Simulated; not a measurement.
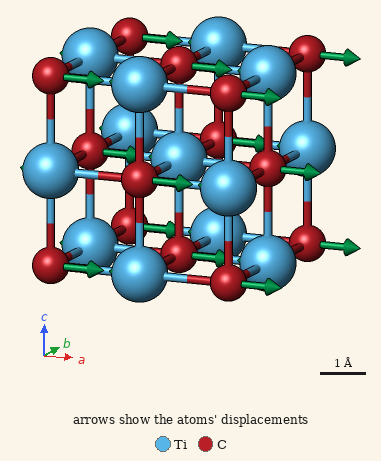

One vibrational mode of a crystal of TiC (a generated structure) at the zone centre. The green arrows give the relative displacements of the atoms. A ball-and-stick model of the conventional cell (4 times the calculation's cell), seen slightly off an axis. Lengths and directions refer to the drawn axes.

Method: DFT PBE, scalar-relativistic, plane waves, PAW.

The input:
```yaml
crystal:
  lattice:
    - [0.0, 2.1666787008, 2.1666787008]
    - [2.1666787008, 0.0, 2.1666787008]
    - [2.1666787008, 2.1666787008, 0.0]
  atoms:
    - { symbol: Ti, position: [0.5, 0.5, 0.5] }
    - { symbol: C, position: [0.0, 0.0, 0.0] }
basis:
  ecutwfc: 420
kpoints:
  mp_grid: { grid: [22, 22, 22] }
hamiltonian:
  xc: pbe
scf:
  occupations: { method: fermi_dirac, width: 0.15 }
output:
  eigenvalues: true
phonons:
  method: dfpt
  eigenvectors: true
```

Run as
```bash
dft run input.yaml --threads 1 --pin off --max-ram 2048MiB --backend cpu --events-out ev --progress --plain --runs-dir out
```

The frequencies depend somewhat on the k-mesh and the smearing.

**Give the symmetry, activity and frequency of this mode.**

This is the T₁u mode (triply degenerate; one member of the set is drawn) at 63.7 meV, the only optical level, infrared-active by symmetry. The C sublattice moves against the Ti sublattice, along a; it stretches short C–Ti bonds (2.17 Å); the kinetic energy is shared as C 80 %, Ti 20 %. In this calculation the crystal has no gap, so free carriers would screen its infrared response.

Time and hardware: the PBE phonon run behind this took 59 s of wall time on one thread of Arm Neoverse V1, with a peak memory of 0.93 GiB. The host was shared, so the time is rough. The program was a development build.
